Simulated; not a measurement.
InGa₃P₄ (8 atoms in the cell), run with an electronic-structure code.

```
crystal:
  lattice:
    - [-2.810222, 2.810222, 5.6101079]
    - [2.810222, -2.810222, 5.6101079]
    - [2.810222, 2.810222, -5.6101079]
  atoms:
    - { symbol: In, position: [0.5, 0.5, 0.0] }
    - { symbol: Ga, position: [0.75, 0.25, 0.5] }
    - { symbol: Ga, position: [0.0, 0.0, 0.0] }
    - { symbol: Ga, position: [0.25, 0.75, 0.5] }
    - { symbol: P, position: [0.10673, 0.632964, 0.0] }
    - { symbol: P, position: [0.367036, 0.367036, 0.473766] }
    - { symbol: P, position: [0.632964, 0.10673, 0.0] }
    - { symbol: P, position: [0.89327, 0.89327, 0.526234] }
basis:
  ecutwfc: 420
kpoints:
  mp_grid: { grid: [8, 8, 8] }
hamiltonian:
  xc: pbe
scf:
  occupations: { method: gaussian, width: 0.02 }
  mixing: { algorithm: broyden, beta: 1.0, ndim: 1, preconditioner: none }
  max_iter: 60
output:
  forces: true
  eigenvalues: true
  stress: true
```

Launched with:
```bash
dft run input.yaml --threads 4 --pin off --max-ram 8192MiB --backend cpu --events-out ev --progress --plain --runs-dir out
```

### Will this run converge, and how?

The run converged; it took 15 iterations. The residual falls unevenly and jumps up by a factor of two or more 7 times on the way down. The input holds an odd setting (mixing far too strong), but it does no harm here: the energy lies within 1 meV per atom of a run with usual settings.

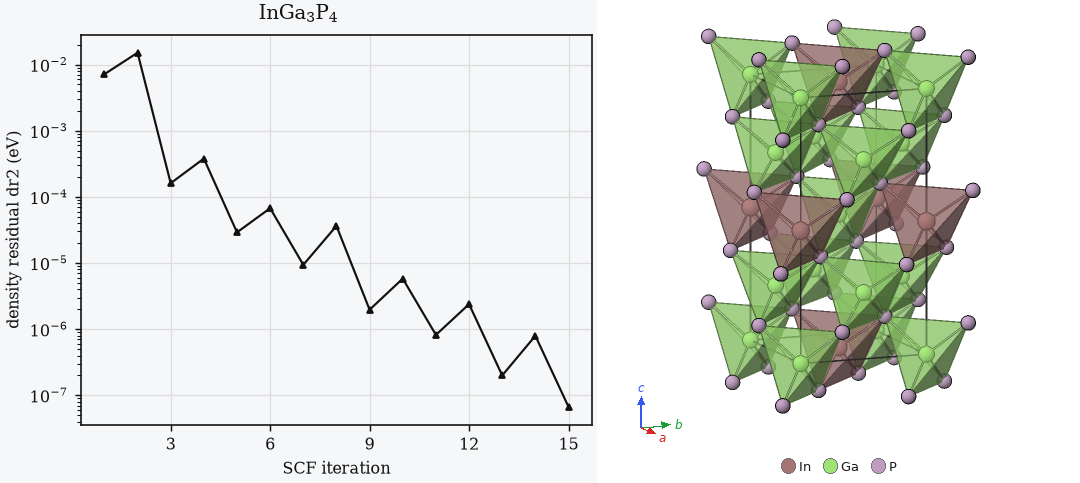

Beside the plot: the structure in its conventional cell.

SCF iterations of a calculation: density residual dr2. The starting density is a sum of atomic densities corrected by a trained network.

Timing: of two timed runs behind this (inputs of 8 atoms), the shorter took 20 s of wall time and the longer 1.9 min, on 4 threads of Arm Neoverse V1. Of these: PBE single point, 1.9 min. The hosts were shared, and the program was a development build.
